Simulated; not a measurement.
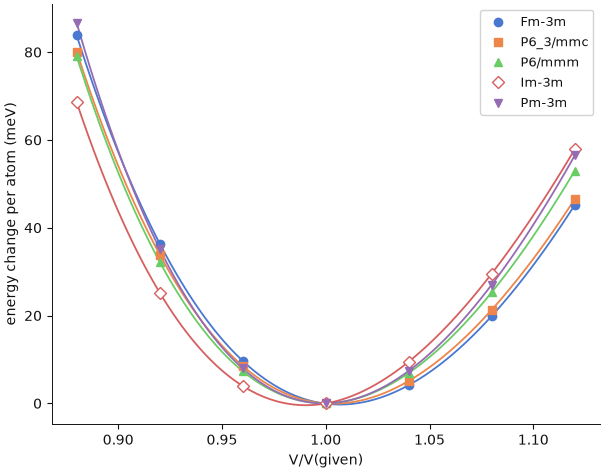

The picture above shows the energy change per atom against V/V(given), with one curve for each structure, for Ge. Each energy curve has its own zero, so the curves don't rank the structures.

How it was computed, with an electronic-structure code: plane-wave DFT, scalar-relativistic PAW made under PBE with cores redone for the functional, no dispersion; the given relaxed cell is scaled uniformly, energy at zero smearing counts from the unscaled cell, pressure at the given Fermi-Dirac smearing is positive in compression. Level: LDA, no spin polarisation.

- wave cutoff: 420 eV
- smearing width: 0.1 eV

Settings that differ: Fm-3m: k mesh 15×15×15; P6_3/mmc: k mesh 14×14×4; P6/mmm: k mesh 9×9×13; Im-3m: k mesh 15×15×15; Pm-3m: k mesh 13×13×13; V(given) differs: Fm-3m 18.11 Å³/atom, P6_3/mmc 18.05 Å³/atom, P6/mmm 17.98 Å³/atom, Im-3m 17.91 Å³/atom, Pm-3m 18.54 Å³/atom.

The computed values:

Fm-3m:
```json
{"V/V(given)": "0.88", "energy change per atom (meV)": "83.84"}
{"V/V(given)": "0.92", "energy change per atom (meV)": "36.29"}
{"V/V(given)": "0.96", "energy change per atom (meV)": "9.73"}
{"V/V(given)": "1.00", "energy change per atom (meV)": "0.00"}
{"V/V(given)": "1.04", "energy change per atom (meV)": "4.12"}
{"V/V(given)": "1.08", "energy change per atom (meV)": "19.84"}
{"V/V(given)": "1.12", "energy change per atom (meV)": "45.24"}
```

P6_3/mmc:
```json
{"V/V(given)": "0.88", "energy change per atom (meV)": "80.12"}
{"V/V(given)": "0.92", "energy change per atom (meV)": "33.88"}
{"V/V(given)": "0.96", "energy change per atom (meV)": "8.53"}
{"V/V(given)": "1.00", "energy change per atom (meV)": "0.00"}
{"V/V(given)": "1.04", "energy change per atom (meV)": "5.11"}
{"V/V(given)": "1.08", "energy change per atom (meV)": "21.32"}
{"V/V(given)": "1.12", "energy change per atom (meV)": "46.55"}
```

P6/mmm:
```json
{"V/V(given)": "0.88", "energy change per atom (meV)": "79.01"}
{"V/V(given)": "0.92", "energy change per atom (meV)": "32.26"}
{"V/V(given)": "0.96", "energy change per atom (meV)": "7.32"}
{"V/V(given)": "1.00", "energy change per atom (meV)": "0.00"}
{"V/V(given)": "1.04", "energy change per atom (meV)": "6.93"}
{"V/V(given)": "1.08", "energy change per atom (meV)": "25.34"}
{"V/V(given)": "1.12", "energy change per atom (meV)": "52.98"}
```

Im-3m:
```json
{"V/V(given)": "0.88", "energy change per atom (meV)": "68.58"}
{"V/V(given)": "0.92", "energy change per atom (meV)": "25.21"}
{"V/V(given)": "0.96", "energy change per atom (meV)": "3.94"}
{"V/V(given)": "1.00", "energy change per atom (meV)": "0.00"}
{"V/V(given)": "1.04", "energy change per atom (meV)": "9.52"}
{"V/V(given)": "1.08", "energy change per atom (meV)": "29.53"}
{"V/V(given)": "1.12", "energy change per atom (meV)": "57.89"}
```

Pm-3m:
```json
{"V/V(given)": "0.88", "energy change per atom (meV)": "86.67"}
{"V/V(given)": "0.92", "energy change per atom (meV)": "35.17"}
{"V/V(given)": "0.96", "energy change per atom (meV)": "7.95"}
{"V/V(given)": "1.00", "energy change per atom (meV)": "0.00"}
{"V/V(given)": "1.04", "energy change per atom (meV)": "7.40"}
{"V/V(given)": "1.08", "energy change per atom (meV)": "27.05"}
{"V/V(given)": "1.12", "energy change per atom (meV)": "56.47"}
```

Time and hardware: 35 timed runs behind this took 0.45 to 8.3 s of wall time each (median 0.89 s), on 2 threads of Arm Neoverse V1 or Arm Neoverse V2 (where recorded). Some hosts were shared, so the times are rough. The program was a development build.
